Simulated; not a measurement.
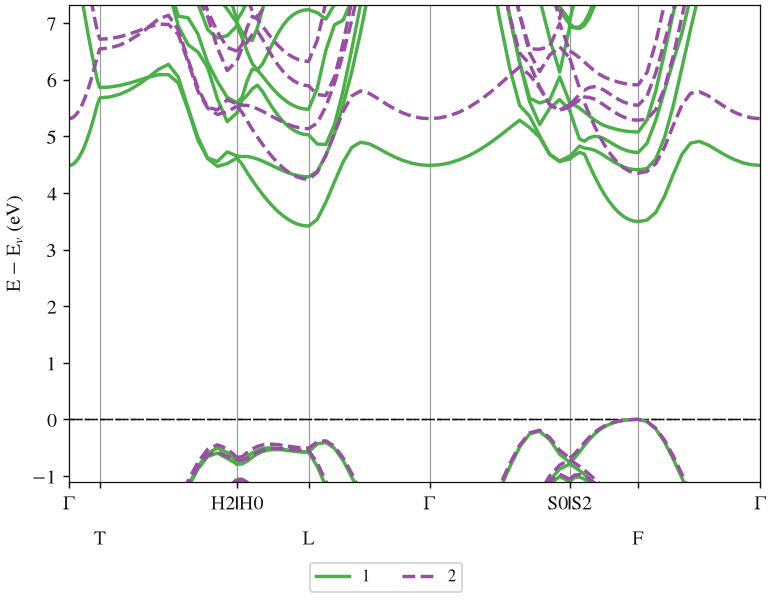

Band structures of LiH, space group R-3m, 8 atoms in the cell, by two methods on the same cell. Each is counted from its own valence-band top.

Q: Which curve is which? The methods: r2SCAN, PBEsol.

A: 1 is PBEsol; 2 is r2SCAN. PBEsol gives a gap of 3.41 eV along the path and r2SCAN gives a gap of 4.24 eV along the path.

Settings. PBEsol: DFT PBEsol, scalar-relativistic, plane waves, PAW, no spin polarisation, 12×12×12 k mesh, 420 eV cutoff, Gaussian smearing of 0.02 eV. r2SCAN: DFT r2SCAN, scalar-relativistic, plane waves, PAW, no spin polarisation, 12×12×12 k mesh, 500 eV cutoff.

The structure is an invented one, so it need not be a known or stable phase.

Of two timed runs behind this (inputs of 8 atoms), the shorter needed 20 s of wall time and the longer 31 s, on 4 threads of Arm Neoverse V2. The hosts were shared, so the times are rough. The program was a development build.
